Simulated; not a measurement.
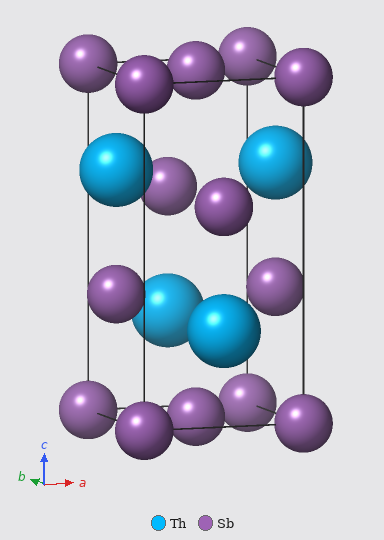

The image is a spheres-only drawing of a crystal, viewed slightly off an axis. The simulation cell is drawn as a box.

```yaml
crystal:
  lattice:
    - [4.42316, 0.00000, 0.00000]
    - [0.00000, 4.42316, 0.00000]
    - [0.00000, 0.00000, 9.14975]
  atoms:
    - { symbol: Th, position: [0.50000, 0.00000, 0.27697] }
    - { symbol: Th, position: [0.00000, 0.50000, 0.72303] }
    - { symbol: Sb, position: [0.50000, 0.00000, 0.63553] }
    - { symbol: Sb, position: [0.00000, 0.50000, 0.36447] }
    - { symbol: Sb, position: [0.00000, 0.00000, 0.00000] }
    - { symbol: Sb, position: [0.50000, 0.50000, 0.00000] }
```

Level of theory and settings: DFT PBE, scalar-relativistic, plane waves, PAW, a basis cut at 420 eV, a 6×6×4 k-point grid, Gaussian smearing of 0.05 eV, no spin polarisation.

### What are the atomic charges by Bader's partition?

Th +1.61 e; Sb -1.10 to -0.51 e.

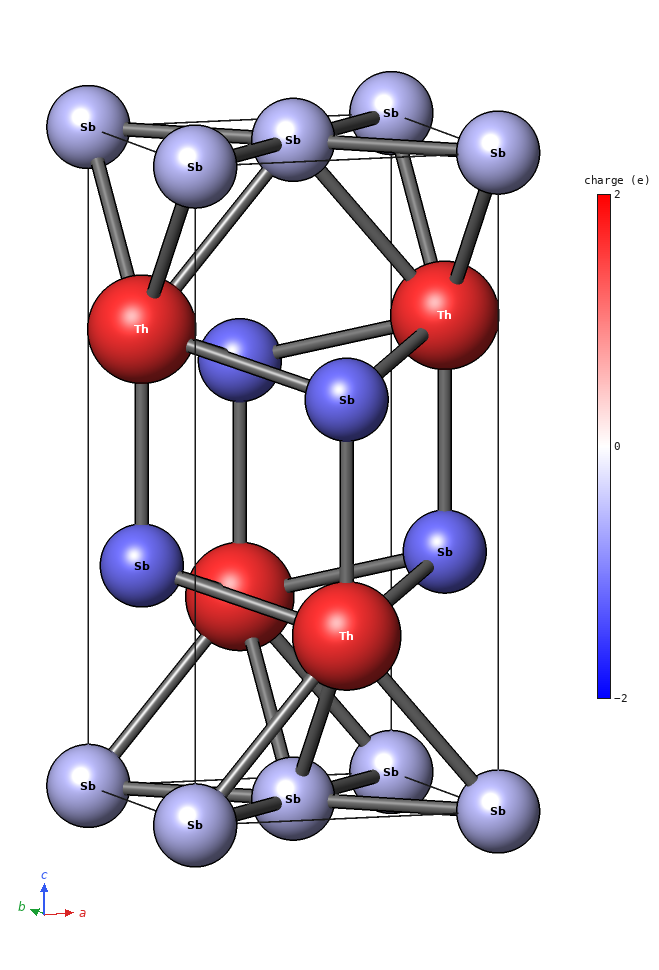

The atoms coloured by those charges.

It goes back to a structure type known for this compound. Earlier steps of the study, as a rule a relaxation of our own, may have changed the cell and positions, so they can lie some per cent off the listed ones. It was run through an electronic-structure code as a DFT input.

Cost: a run of the PBE single point behind this (6 atoms in its input) took 34 s of wall time on 4 threads of Arm Neoverse V1, with a peak memory of 1.1 GiB. The command was `dft run input.yaml --threads 4 --pin off --max-ram 8192MiB --backend cpu --events-out ev --progress --plain --runs-dir out`. The host was shared, so the time is rough. The program was a development build.
